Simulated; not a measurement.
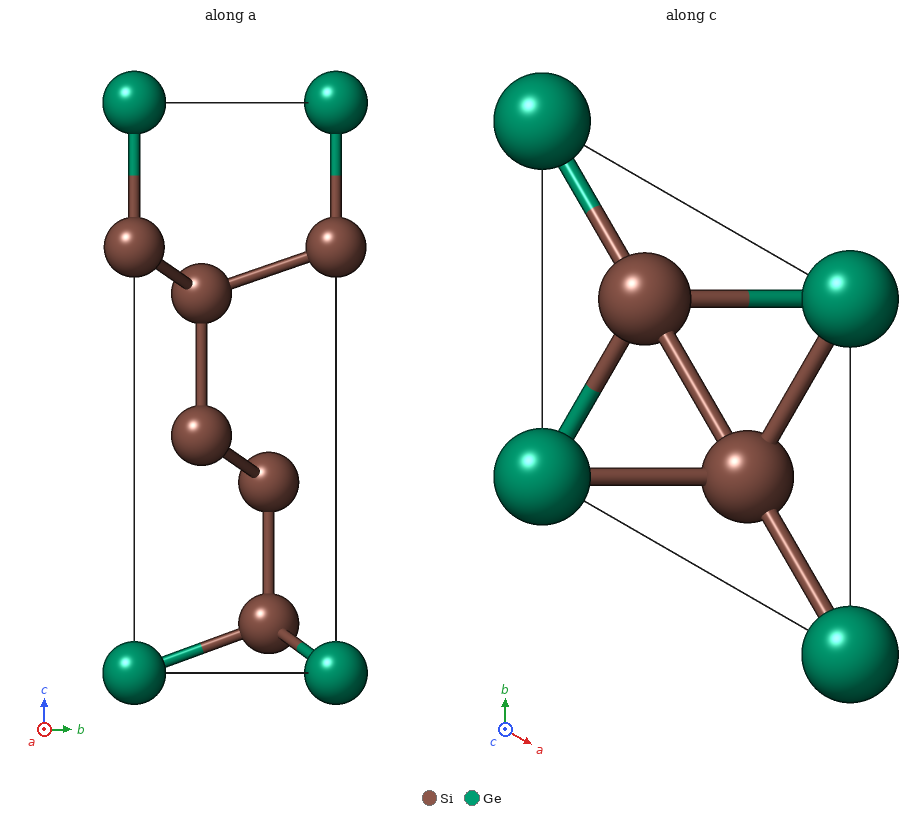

The figure gives a ball-and-stick picture of the atoms, viewed along the a axis and along the c axis. The conventional unit cell is outlined; an atom on or near a face, edge or corner is repeated at each equivalent position.

Si5Ge, space group P3m1 (No. 156), a = 3.87 Å, b = 3.87 Å, c = 9.48 Å, α = 90.00°, β = 90.00°, γ = 120.00°.

Calculation details: difference of finished runs, DFT, PBE, plane waves, PAW; a kinetic-energy cutoff of 420 eV.

**Is the electronic structure metallic or gapped?**

A semiconductor at this level, with a gap of 0.58 eV.

The structure comes from a structure type filled with these elements by a generator (whether the compound takes this form wasn't checked). Earlier steps of the study, as a rule a relaxation of our own, may have changed the cell and positions, so they can lie some per cent off the listed ones. It was the input of a calculation with the program.
